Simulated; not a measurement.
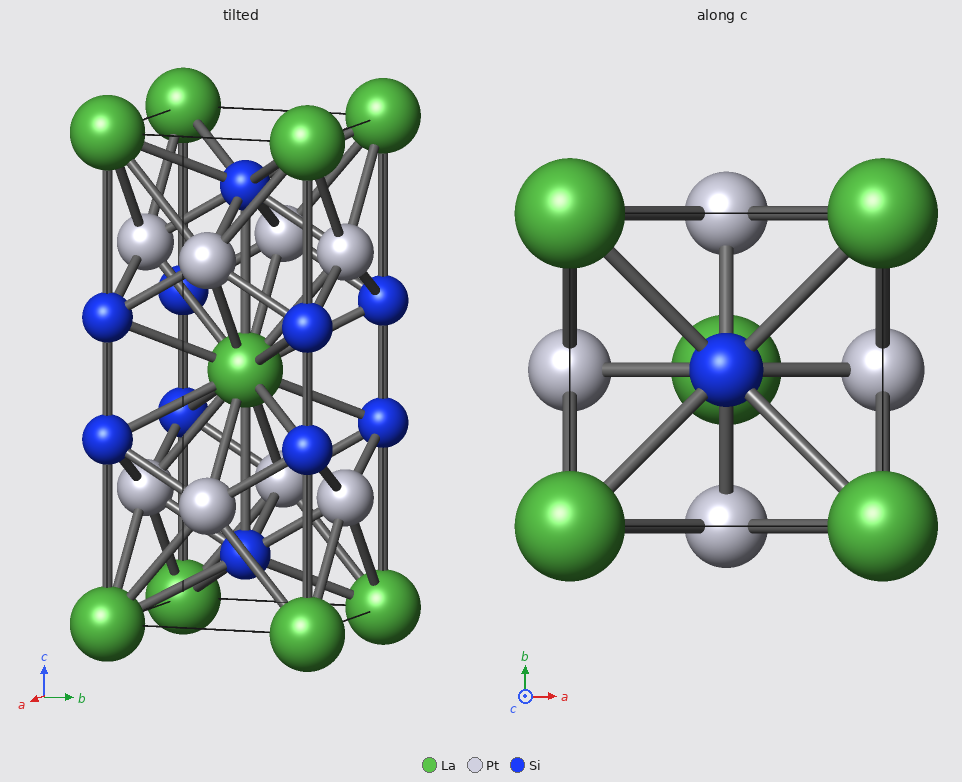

The image is a ball-and-stick drawing of a crystal, viewed slightly off an axis and along the c axis. Thin lines show the conventional unit cell, with boundary atoms drawn in all their periodic places. Cell: a = 4.29 Å, b = 4.29 Å, c = 9.96 Å, α = 90.00°, β = 90.00°, γ = 90.00°.

Origin of the cell: a structure type known for this compound. Earlier steps of the study may have refined or changed the cell and positions. A calculation with the program used it as input.

Describe the arrangement of the atoms.

The structure is one of LaSi2Pt2. It is body-centred tetragonal, space group I4/mmm (No. 139). Structure type: ThCr₂Si₂ type. Cell content 2 La, 4 Si, 4 Pt; Z = 2. The coordination shell of La holds ten Si and eight Pt (about 3.3 to 3.7 Å to Si, 3.3 Å to Pt). Si is surrounded by five La, four Pt and one Si (about 3.3 to 3.7 Å to La, 2.5 Å to Pt, 2.5 Å to Si). The bonds build a three-dimensional framework.

Calculation details: unnamed code, DFT r2SCAN, scalar-relativistic, plane waves, PAW; 500 eV cutoff, k-points about 0.21 Å⁻¹ apart, Gaussian smearing of 0.05 eV, no spin polarisation.

What is the electronic character?

No gap: in this calculation bands cross the Fermi level.

What are the atomic charges by Bader's partition?

La +1.62 e; Si +0.42 e; Pt -1.23 e.

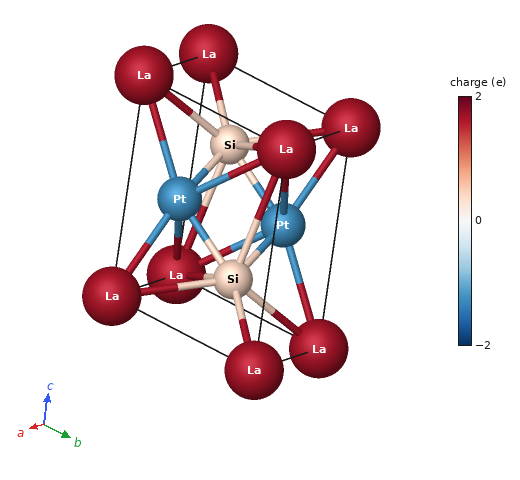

The atoms coloured by those charges. The run's cell of 5 atoms is drawn in a reduced setting, so axes and origin can differ from the first picture.

Has the structure come to rest?

Yes. All forces vanish to within 0.01 eV/Å. The pressure is -0.1 GPa, close to zero.

Time and hardware: the r2SCAN single point behind this (5 atoms in its input) took 40 s of wall time on 4 threads of Intel Xeon Platinum 8488C (Sapphire Rapids), with a peak memory of 1.4 GiB. Command: `dft run input.yaml --threads 4 --pin off --max-ram 8192MiB --backend cpu --events-out ev --progress --plain --runs-dir out`. The host was shared, and the program was a development build.
